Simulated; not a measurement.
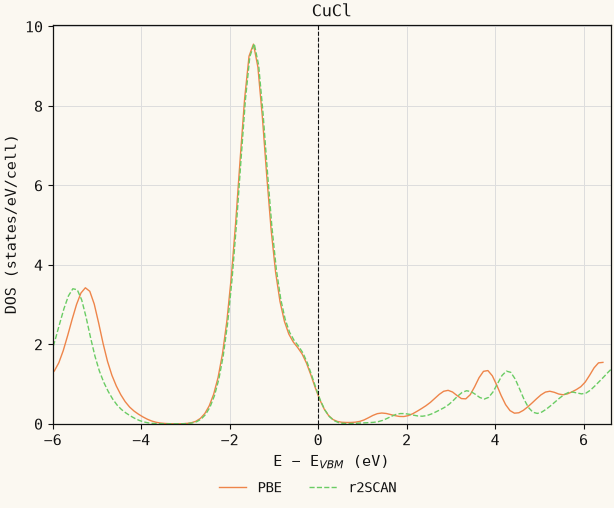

Total densities of states of rocksalt CuCl, space group Fm-3m (No. 225), 2 atoms in the primitive cell, relaxed with r2SCAN, then under −2.5 % hydrostatic strain (cubic a = 4.955 Å), by two methods on the same cell. The DOS curves are built from the levels of the k mesh with Gaussians 0.55 eV wide, which also blur the band edges; ripples of that width can come from the mesh. Each is counted from its own valence-band top.

Question: What changes from one method to the other?

Answer: PBE gives a gap of 0.64 eV and r2SCAN gives a gap of 1.11 eV.

Settings. PBE: built-in PAW set, no spin polarisation, no spin-orbit coupling, 8×8×8 k mesh, 420 eV cutoff, Fermi-Dirac smearing of 0.02 eV. r2SCAN: built-in PAW set, no spin polarisation, no spin-orbit coupling, 8×8×8 k mesh, 500 eV cutoff, fixed occupations.

Gaps are the smallest over all k points computed. The cell is at 6 GPa in r2SCAN and 8 GPa in PBE. LDA, GGA and most meta-GGA functionals understate gaps. The usual form of CuCl is zincblende. r2SCAN: the PAW data sets were made with another functional.

Wall time of the runs with 2 atoms in the input: PBE single point, 0.64 s; r2SCAN single point, 1.6 s. They ran on 2 threads of Arm Neoverse V2. The times give a sense of scale, and aren't a controlled comparison. The hosts were shared, so the times are rough. The program was a development build.
